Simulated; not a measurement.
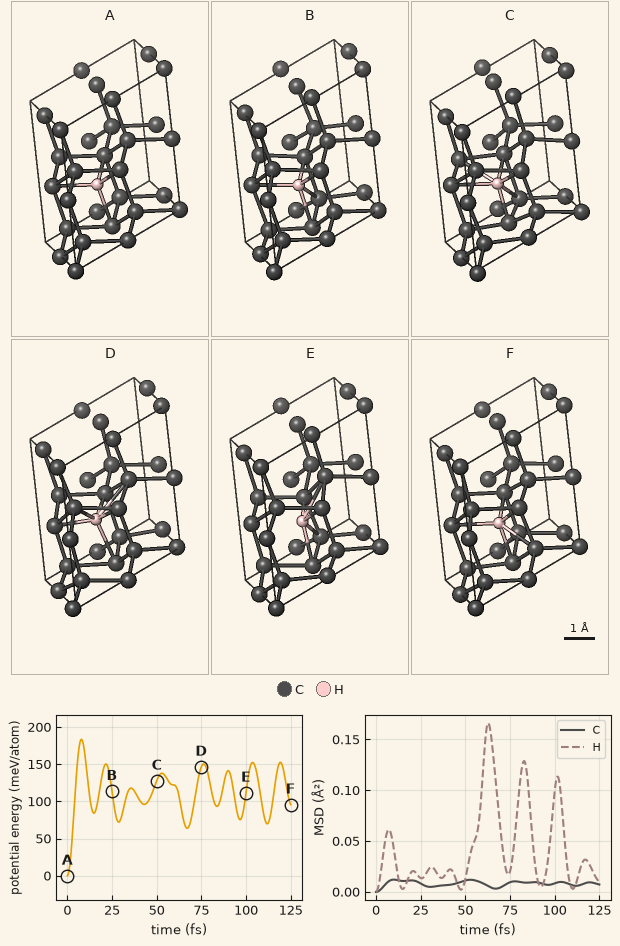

First-principles dynamics of C with an interstitial H (17 atoms in the cell), 125 fs long. Frames (A at 0 fs, B at 25 fs, C at 50 fs, D at 75 fs, E at 100 fs, F at 125 fs) and the history of the run. Style: ball-and-stick. Shown: the reduced simulation cell, slightly off an axis. Bonds to atoms that aren't drawn are left out. Lengths and directions refer to the drawn axes.

These are results of an electronic-structure code, DFT PBE-D3(BJ), scalar-relativistic, plane waves, PAW, not measurements. Run with plane-wave cutoff 420 eV; k-point mesh 2 × 2 × 2; Fermi-Dirac smearing 0.02 eV; spin collinear; constant energy (NVE); velocities drawn for 1800 K; time step 0.5 fs.

> Describe the run.

The mean temperature in the second half is 883 K (standard deviation 221 K). The first frame carries almost no forces, so kinetic energy first flows into potential energy: the temperature drops from 1800 to 295 K within 8 fs, and without a thermostat its mean stays below the start. The potential energy in the second half lies on average 112 meV per atom above the first frame. Root-mean-square distances from the starting positions over the second half, with the common drift of all atoms taken out: H 0.23 Å, C 0.09 Å. Against the typical shortest distance between atoms in the first frame, about 1.5 Å these are wide excursions, but the first-neighbour bonds of the start all hold: the network flexes, or its layers or units shift against each other, without breaking. Bond changes: one C–H contact opens and closes in turn; one C–H bond forms at about 54 fs; one C–H bond breaks at about 76 fs. The total energy stays between 0 and 0.44 meV per atom of its start. A straight-line fit has a slope that amounts to −0.011 meV per atom over 125 fs (under 0.1 % of the mean kinetic energy), its mean offset in the second half is 0.2 %, and the ripple about the line is 0.3 % of the kinetic energy's fluctuation. With a drift under 2 % and a ripple under 7 %, the integration is accurate.

Limits of the set-up: the k-point mesh may be coarse for a cell with partly filled bands; the periodic images lie only 5.0 Å apart, so the values are limited by the cell's size.

The run took 39 min on 1 thread of Arm Neoverse N1 (shared host), peak memory 0.47 GiB.

PAW datasets: the set soft_1.
